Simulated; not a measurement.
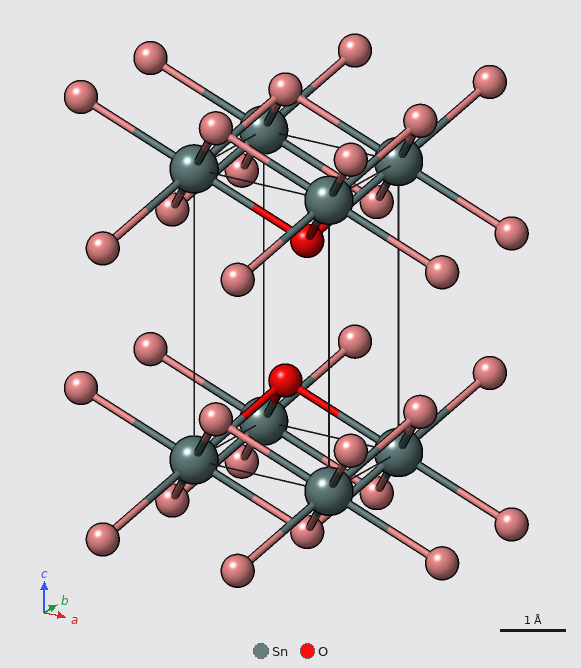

The crystal in a ball-and-stick representation, seen slightly off an axis. Lines trace the edges of the conventional unit cell. Bonded neighbours in the next cells are drawn too, in fainter colours. Cell: a = 3.22 Å, b = 3.22 Å, c = 4.59 Å, α = 90.00°, β = 90.00°, γ = 120.00°.

Starting structure: a structure type filled with these elements by a generator (whether the compound takes this form wasn't checked). Earlier steps of the study may have refined or changed the cell and positions. It went into a calculation with the program.

Question: Summary of the structure:

Answer: The stoichiometry is SnO2. The structure has P-3m1 (No. 164) symmetry and a primitive hexagonal lattice. The structure type is cadmium iodide (CdI₂, 1T) type. The cell comprises 1 formula unit: 1 Sn, 2 O. Around each Sn lie six O in a distorted octahedral arrangement at about 2.1 Å. About every O there are three Sn in a trigonal pyramidal arrangement at about 2.1 Å. The contacts within bonding distance build SnO2 layers parallel to (001).

Calculation details: DFT PBE+D3(BJ), scalar-relativistic, plane waves, PAW; E_cut = 420 eV, 12×12×6 k-mesh, Gaussian smearing of 0.02 eV, no spin polarisation.

Question: Classify it as metallic or gapped, with the value.

Answer: A semiconductor at this level, with a gap of 1.87 eV, indirect.

Question: What net charge does each kind of atom have (Bader)?

Answer: Sn +2.36 e; O -1.18 e.

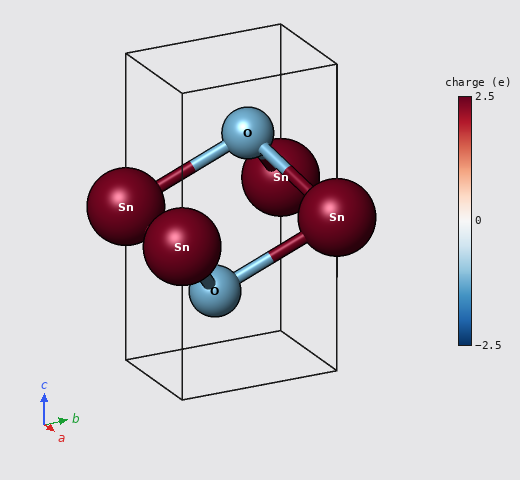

The atoms coloured by those charges. The run's cell of 3 atoms is drawn, so axes and origin can differ from the first picture.

Question: Does this geometry sit at a stationary point of the energy?

Answer: Yes. All forces vanish to within 0.01 eV/Å. The pressure is 0.0 GPa, close to zero.

Time and hardware: the PBE+D3(BJ) single point behind this (3 atoms in its input) took 36 s of wall time on one thread of Arm Neoverse V2, with a peak memory of 0.38 GiB. Command: `dft run input.yaml --threads 1 --pin off --max-ram 2048MiB --backend cpu --events-out ev --progress --plain --runs-dir out`. The host was shared, and the program was a development build.
